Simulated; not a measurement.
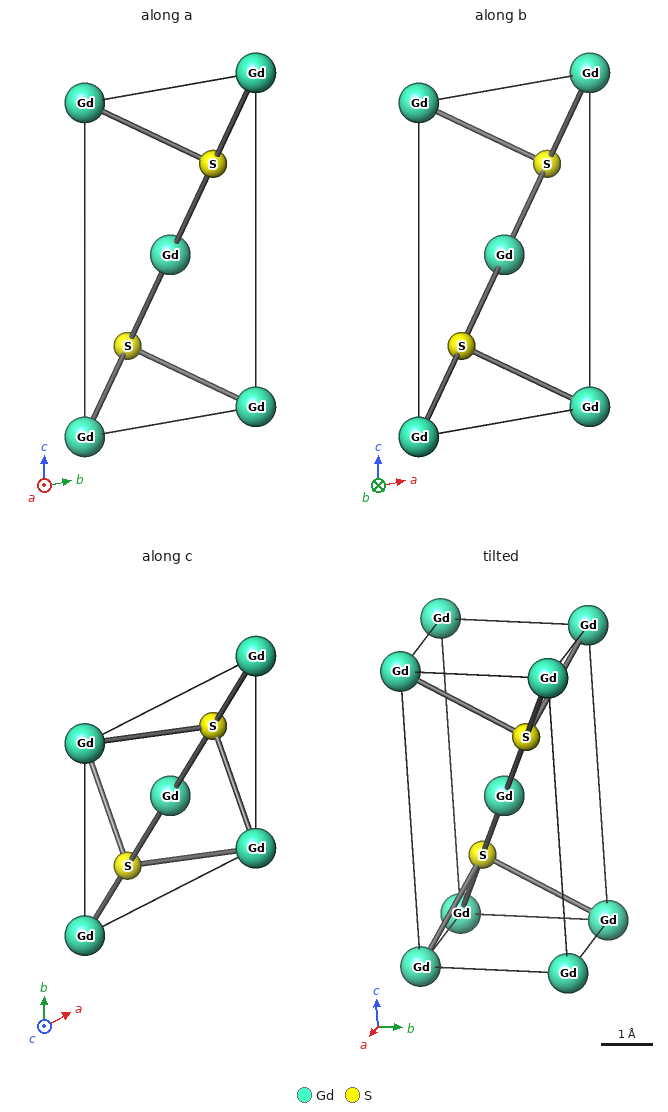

This ball-and-stick model is shown along the a axis, along the b axis, along the c axis and slightly off an axis. The wireframe shows the unit cell.

Lattice parameters: a = 3.960 Å, b = 3.960 Å, c = 6.885 Å, α = 73.29°, β = 73.29°, γ = 60.00°. Put a along x and b in the xy plane.

> Express the structure as a POSCAR file.

```
Gd S
1.0
     3.960    0.000    0.000
     1.980    3.430    0.000
     1.980    1.143    6.494
Gd S
2 2
Direct
  0.0000 0.0000 0.0000
  0.5000 0.5000 0.5000
  0.7500 0.7500 0.7500
  0.2500 0.2500 0.2500
```

The structure was taken from a structure type filled with these elements by a generator (whether the compound takes this form wasn't checked). Earlier steps of the study may have refined or changed the cell and positions. It was run through an electronic-structure code as a DFT input.

At this level of theory the cell isn't at rest (stretched, at -6 GPa), so its distances can differ from those at equilibrium, the more so the softer the solid.

Cost: the LDA single point behind this (4 atoms in its input) took 14 s of wall time on 2 threads of Intel Xeon Platinum 8259CL (Skylake/Cascade Lake), with a peak memory of 0.63 GiB. The host was shared, so the time is rough. The program was a development build.
